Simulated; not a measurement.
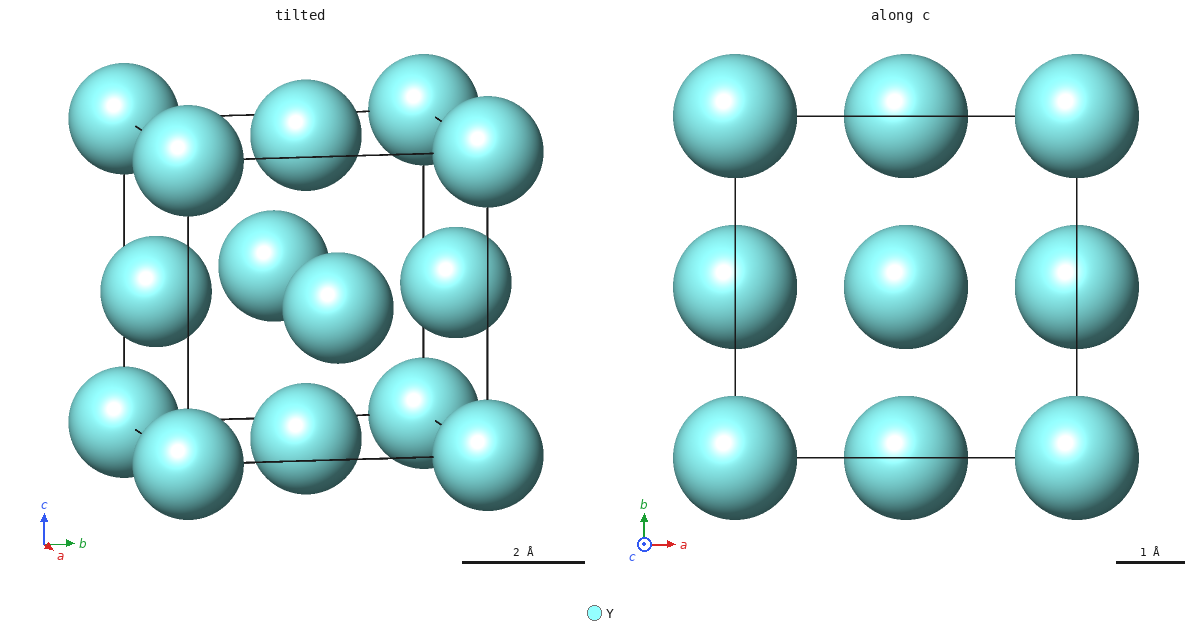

We look at a spheres-only model of the crystal slightly off an axis and along the c axis. The frame is the conventional unit cell; atoms at its boundary are shown with their periodic copies.

Y, face-centred cubic (Cu type), space group Fm-3m (No. 225), a = 5.061 Å, b = 5.061 Å, c = 5.061 Å, α = 90.00°, β = 90.00°, γ = 90.00°. The structure comes from a structure as deposited in the Crystallography Open Database. Earlier steps of the study, as a rule a relaxation of our own, may have changed the cell and positions, so they can lie some per cent off the listed ones. An electronic-structure calculation with the program was run on it.

This one geometry was computed with an electronic-structure code (DFT, plane waves, PAW) at three levels of theory: PBEsol, PBE and r2SCAN.

### Which level gives the highest pressure at this volume, and what does that say about its equilibrium volume?

Highest: r2SCAN (0.9 GPa), which points to the largest equilibrium volume. Lowest, with the smallest volume: PBEsol (-2.0 GPa). Levels within 0.5 GPa of each other can't be told apart.

### How does the band gap change with the level of theory?

All levels give a metal.

### Collect the results in a table.

| level | cutoff (eV) | k-mesh of the run's cell | gap (eV) | pressure (GPa) |
| --- | --- | --- | --- | --- |
| PBEsol | 420 | 18×18×18 | metal | -2.0 |
| PBE | 420 | 18×18×18 | metal | 0.0 |
| r2SCAN | 500 | 18×18×18 | metal | 0.9 |

Gaps are taken on the k-mesh or band path of each run.

Wall-clock times: PBE single point, 25 s; PBEsol single point, 26 s; r2SCAN single point, 48 s. They ran on one thread of Intel Xeon at 2.7 GHz. Launch command: `dft run input.yaml --threads 1 --pin off --max-ram 2560MiB --backend cpu --events-out ev --progress --plain --runs-dir out`. Each time covers all that its run computed. The hosts were shared, so the times are rough. The program was a development build.
